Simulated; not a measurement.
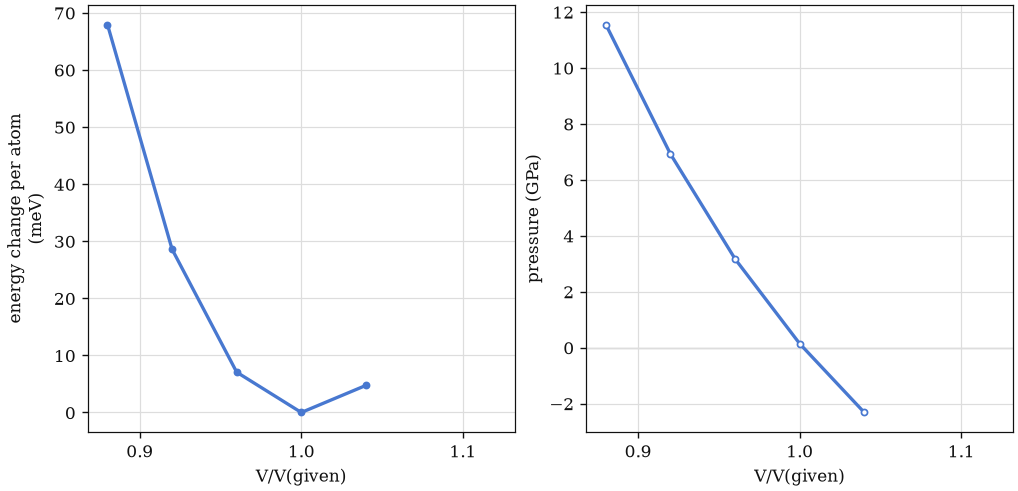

Plotted: energy change per atom and pressure against V/V(given) for Al, space group P6/mmm (No. 191).

The given structure:
```xyz
3
Lattice="4.5839 0.0000 0.0000 -2.2919 3.9697 0.0000 0.0000 0.0000 2.8361" Properties=species:S:1:pos:R:3 pbc="T T T"
Al    4.5839    0.0000    0.0000
Al    0.0000    2.6465    1.4181
Al    2.2919    1.3232    1.4181
```

Calculation: plane-wave DFT, scalar-relativistic PAW made under PBE with cores redone for the functional, no dispersion; the given relaxed cell is scaled uniformly, energy at zero smearing counts from the unscaled cell, pressure at the given Fermi-Dirac smearing is positive in compression. Level: PBE, no spin polarisation.

| setting | value |
| --- | --- |
| wave cutoff | 420 eV |
| smearing width | 0.1 eV |
| k mesh | 9×9×12 |

V(given) is 17.20 Å³/atom.

The points at V/V(given) 1.08 and 1.12 are left out of the plot. What values does the calculation give there?

```json
{"V/V(given)": "1.08", "energy change per atom (meV)": "19.03", "pressure (GPa)": "-4.30"}
{"V/V(given)": "1.12", "energy change per atom (meV)": "41.10", "pressure (GPa)": "-5.91"}
```

Cost: 7 timed runs behind this (PBE equation of state; inputs of 3 atoms) needed 2.3 to 5.6 s of wall time each (median 3.2 s), on one thread of Intel Xeon Platinum 8259CL (Skylake/Cascade Lake). Launch command: `dft run input.yaml --threads 1 --pin off --max-ram 3584MiB --backend cpu --events-out ev --progress --plain --runs-dir out`. The hosts were shared, and the program was a development build.
